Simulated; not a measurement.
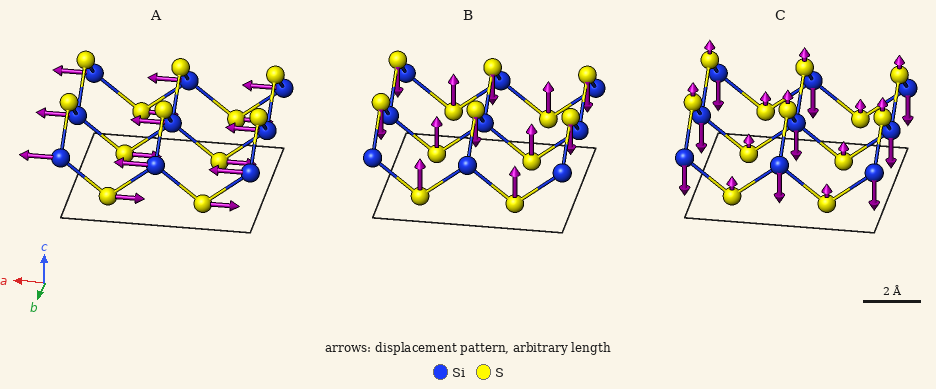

Modes of a free-standing layer of SiS2 (a generated structure), space group P-4m2 (No. 115), at the zone centre (one member of each degenerate set). The purple arrows give the relative displacements of the atoms. A ball-and-stick model of the 2 × 2 repeat of the cell, outlined in the plane, without the vacuum, seen from a free direction.

Level of theory: DFT PBE, scalar-relativistic, plane waves, PAW.

Frequencies are those without the non-analytic (LO–TO) term.

**Which are infrared-active and which Raman-active?**

A is E, infrared- and Raman-active by symmetry (413 cm⁻¹). B is A₁, Raman-active by symmetry (359 cm⁻¹). C is B₂, infrared- and Raman-active by symmetry (632 cm⁻¹).

Timing: the PBE phonon run behind this took 6.9 min on one thread of Arm Neoverse V1, with a peak memory of 0.78 GiB. The host was shared, so the time is rough. The program was a development build.
